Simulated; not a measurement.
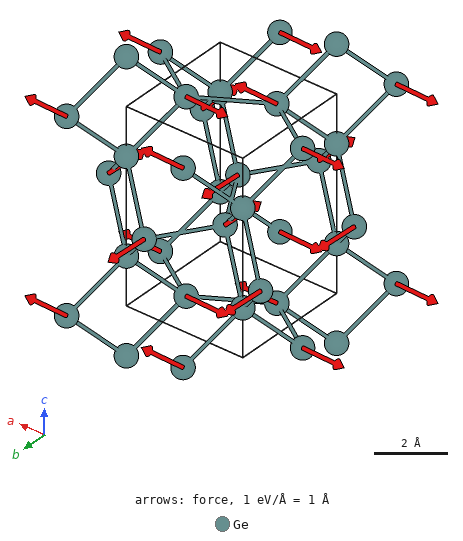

Starting geometry of solid Ge (a generated structure, set up in P4_2/m) (coarse preliminary run) with the computed forces as red arrows. Style: ball-and-stick. Shown: the cell of the calculation, from a free direction.

Theory: DFT PBE, scalar-relativistic, plane waves, PAW.

Input
```yaml
crystal:
  lattice:
    - [4.12353409, 0.0, 0.0]
    - [0.0, 4.12353409, 0.0]
    - [0.0, 0.0, 6.5983664]
  atoms:
    - { symbol: Ge, position: [0.0, 0.0, 0.25] }
    - { symbol: Ge, position: [0.0, 0.0, 0.75] }
    - { symbol: Ge, position: [0.65668231, 0.23681633, 0.5] }
    - { symbol: Ge, position: [0.34331769, 0.76318367, 0.5] }
    - { symbol: Ge, position: [0.76318367, 0.65668231, 0.0] }
    - { symbol: Ge, position: [0.23681633, 0.34331769, 0.0] }
basis:
  ecutwfc: 420
kpoints:
  mp_grid: { grid: [4, 4, 4] }
hamiltonian:
  xc: pbe
scf:
  occupations: { method: gaussian, width: 0.1 }
  lower_state_search: "off"
output:
  forces: true
  stress: true
  eigenvalues: true
relax:
  adjacent_minimum: "off"
  f_tol: 0.04
  max_steps: 70
  cell: { stress_tol: 0.4 }
```

Command:
```bash
dft run input.yaml --threads 1 --pin off --max-ram 2560MiB --backend cpu --events-out ev --progress --plain --runs-dir out
```

Question: Is this structure relaxed? If not, where do the atoms go?

Answer: It isn't relaxed: the largest force vector, on Ge atoms, is 1.55 eV/Å. The final displacements follow the starting forces only in part (cosine between the two patterns 0.46). After 5 accepted moves (7 points after the start) the energy has fallen by 200 meV per atom. Largest force component: 1.5 eV/Å at the start, 0.0022 eV/Å at the end. The pressure goes from 16.27 to 0.00 GPa. At 2 points the geometry stayed and the basis and grid were re-selected for the new cell (energy shift of 3.5 meV per atom at most each time). The largest moves relative to the cell, 0.080 Å, are those of Ge3, Ge4, Ge5 and Ge6. Ge6 goes along [1 −2 0]. The drawn cell changes as follows: a = b 4.124 → 4.232 Å (+2.6 %), c 6.598 → 7.434 Å (+12.7 %); the volume changes by +18.7 %. Some distances before and after: Ge3–Ge4 2.342 → 2.542 Å, Ge1–Ge3 2.383 → 2.536 Å, Ge3–Ge4 (another image) 2.526 → 2.614 Å. Among the angles between lasting bonds that change: Ge3–Ge1–Ge4 92.4° → 85.8°, Ge1–Ge3–Ge2 87.6° → 94.2°, Ge4–Ge3–Ge4 115.7° → 110.3°. The space group stays P4_2/m (No. 84).

Limits of the set-up: the k-point mesh may be coarse for a cell with partly filled bands.

Cost: the PBE cell relaxation behind this (6 atoms in its input) needed 2 min on one thread of Intel Xeon at 2.5 GHz (Skylake/Cascade Lake), with a peak memory of 0.44 GiB. The host was shared with other jobs. The program was a development build.
